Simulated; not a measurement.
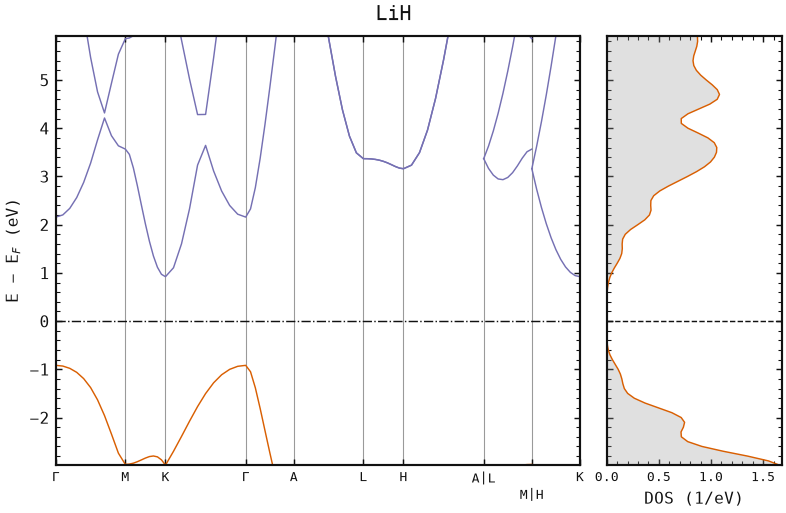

Band structure and density of states. Energies are counted from the Fermi level. The DOS curve is built from the levels of the k mesh with Gaussians 0.55 eV wide, which also blur the band edges; ripples of that width can come from the mesh.

> Which Bravais lattice do the labels of the path belong to?

A hexagonal (primitive) lattice: the path Γ–M–K–Γ–A–L–H–A|L–M|H–K runs through the special points of its Brillouin zone.

System: LiH, space group P6_3/mmc, 4 atoms in the cell, relaxed with r2SCAN.

```xyz
4
Lattice="3.2548 0.0000 0.0000 -1.6274 2.8188 0.0000 0.0000 0.0000 4.0691" Properties=species:S:1:pos:R:3 pbc="T T T"
Li    0.0000    1.8792    1.0173
Li    1.6274    0.9396    3.0518
H     1.6274    0.9396    1.0173
H     0.0000    1.8792    3.0518
```

PBE, built-in PAW set, no spin polarisation, no spin-orbit coupling, 12×12×6 k mesh, 420 eV cutoff.

> Is there a gap? Give its size, its kind and where the band edges lie.

The bands leave a gap. The gap along this path is 1.84 eV and indirect, from the valence-band top at Γ to the conduction-band bottom at K; the smallest direct gap is 3.08 eV, at Γ.

> How many bands meet at the valence-band top?

The top valence level at Γ is a single band, not degenerate (spin aside).

LDA, GGA and most meta-GGA functionals understate gaps. The usual form of LiH is rocksalt.

Cost: the PBE band structure behind this (4 atoms in its input) took 8.2 s on 2 threads (processor not recorded). The program was a development build.
